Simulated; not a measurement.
In (Fmmm, No. 69): coordinates from a relaxation with DFT PBEsol, scalar-relativistic, plane waves, PAW; the starting structure was generated, so it need not be a known form of this composition.

```
In
1.0
     4.46894    0.00000    0.00000
     0.00000    4.66247    0.00000
     0.00000    0.00000    4.90440
In
4
Direct
  0.00000 0.00000 0.00000
  0.00000 0.50000 0.50000
  0.50000 0.00000 0.50000
  0.50000 0.50000 0.00000
```

What will a dark-field STEM-like image along [100] show? The image is simulated as a sum over atoms of Z^1.7, blurred by a 1.30 Å probe (no channelling). Shot noise was added.

Answer. The projected structure repeats with a cell of 2.33 × 2.45 Å, 90°. All columns are alike (In). The shortest distance between visible columns is 2.33 Å in projection. Along the beam the structure repeats every 4.47 Å (by the cell; the image doesn't show it).

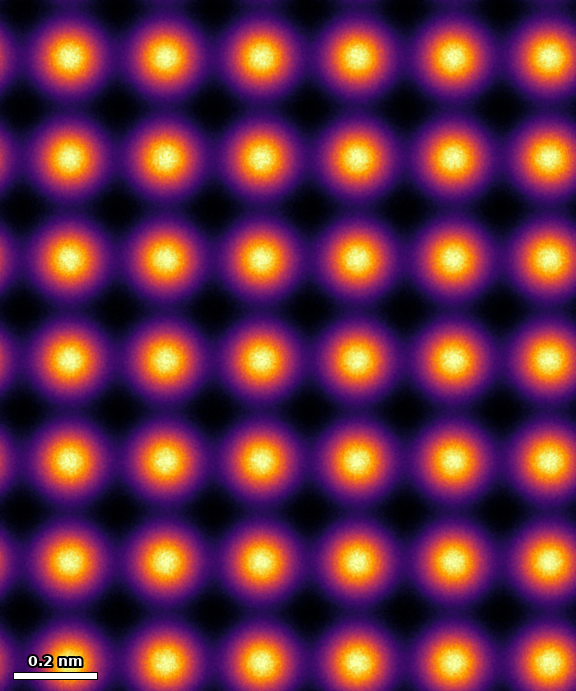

The simulated image.

The PBEsol cell relaxation behind this took 3.1 min (wall time) on one thread (processor not recorded). The program was a development build.
